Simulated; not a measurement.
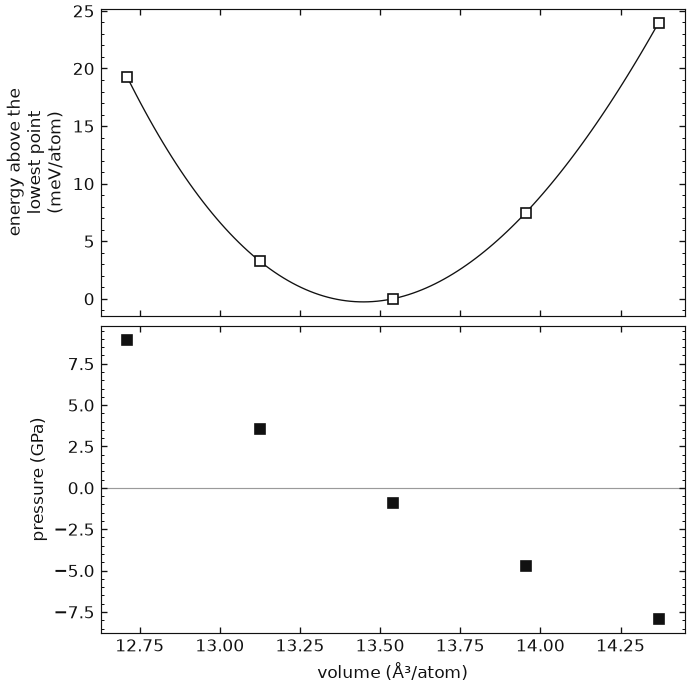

Figure. Energy above the lowest point and pressure against volume for IO₂, space group Fm-3m (No. 225) (one of a set of cubic test structures, which need not be the stable phase).

A third-order Birch–Murnaghan fit gives V0 = 13.45 Å³/atom, B0 = 139 GPa and B′ = 4.6. The energy above the lowest point is 19.3 meV/atom at volume 12.71 Å³/atom and 24.0 meV/atom at 14.37 Å³/atom; the lowest computed point is at volume 13.54 Å³/atom (0.0 meV/atom), and no other minimum shows. The pressure falls from 8.9 GPa at volume 12.71 Å³/atom to −7.9 GPa at 14.37 Å³/atom, and changes sign near 13.45 Å³/atom.

Computed with a development build: equation of state of a cubic crystal from periodic Kohn-Sham density functional theory without spin, third-order Birch-Murnaghan fit to the free energies; pressure corrected for the finite basis. Level: r2SCAN.

structure type fluorite; atoms in cell 3; space group number 225; lattice centring face-centred primitive; k mesh 11×11×11; occupation method Fermi–Dirac; occupation width 0.1 eV; wave cutoff 700 eV; datasets hard PAW; density tolerance 1e−09 eV; bands 19; density cutoff ratio 4; search for lower states default; xc grid level 2.

Caveats: cubic model structure, not the ambient form; pseudopotentials made with PBE, not this functional.
